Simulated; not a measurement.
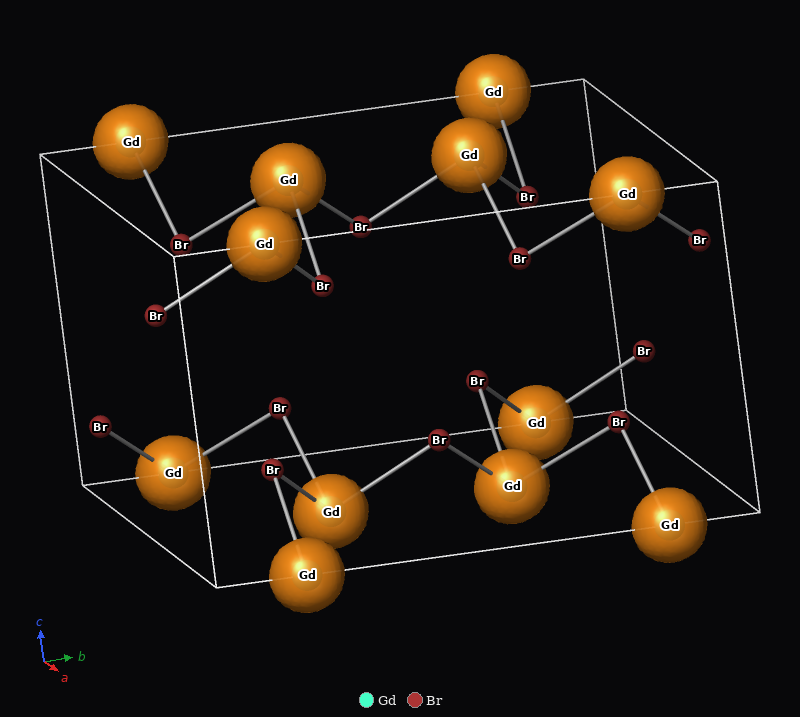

The picture shows: GdBr3. Isosurface of the magnetisation density (up minus down) at +0.5 e/Å³ (orange), seen at an oblique angle. Sticks mark near contacts.

Space group C2/m; a generated structure, not necessarily the stable one; built by placing these elements on a known structure type; spin-polarised.

These are results of an electronic-structure code, DFT PBEsol, scalar-relativistic, plane waves, PAW, not measurements.

Core electrons are frozen (PAW), and the valence fields are smoothed inside the atomic spheres.

```
CELL_PARAMETERS angstrom
7.21869 0.00000 0.02531
0.00000 12.48127 0.00000
-2.32509 0.00000 6.66114
ATOMIC_POSITIONS crystal
Gd 0.00000 0.16655 0.00000
Gd 0.50000 0.66655 0.00000
Gd 0.00000 0.83345 0.00000
Gd 0.50000 0.33345 0.00000
Br 0.21093 0.00000 0.24328
Br 0.71093 0.50000 0.24328
Br 0.28907 0.50000 0.75672
Br 0.78907 0.00000 0.75672
Br 0.25825 0.31845 0.24021
Br 0.75825 0.81845 0.24021
Br 0.24175 0.81845 0.75979
Br 0.74175 0.31845 0.75979
Br 0.24175 0.18155 0.75979
Br 0.74175 0.68155 0.75979
Br 0.25825 0.68155 0.24021
Br 0.75825 0.18155 0.24021
```

Question: Describe the spin distribution.

Answer: The largest spin moments sit on Gd: +6.9 μB (×4) in one cell of 16 atoms: parallel moments (a ferromagnetic arrangement) in this solution. The cell of the calculation (8 atoms) carries 14.0 μB of net spin moment.

Timing: the PBEsol cell relaxation behind this (8 atoms in its input) took 89 s on 8 threads of Arm Neoverse V1, with a peak memory of 1.4 GiB. Launch command: `dft run input.yaml --threads 8 --pin off --max-ram 14336MiB --backend cpu --events-out ev --progress --plain --runs-dir out`. The host was shared with other jobs. The program was a development build.
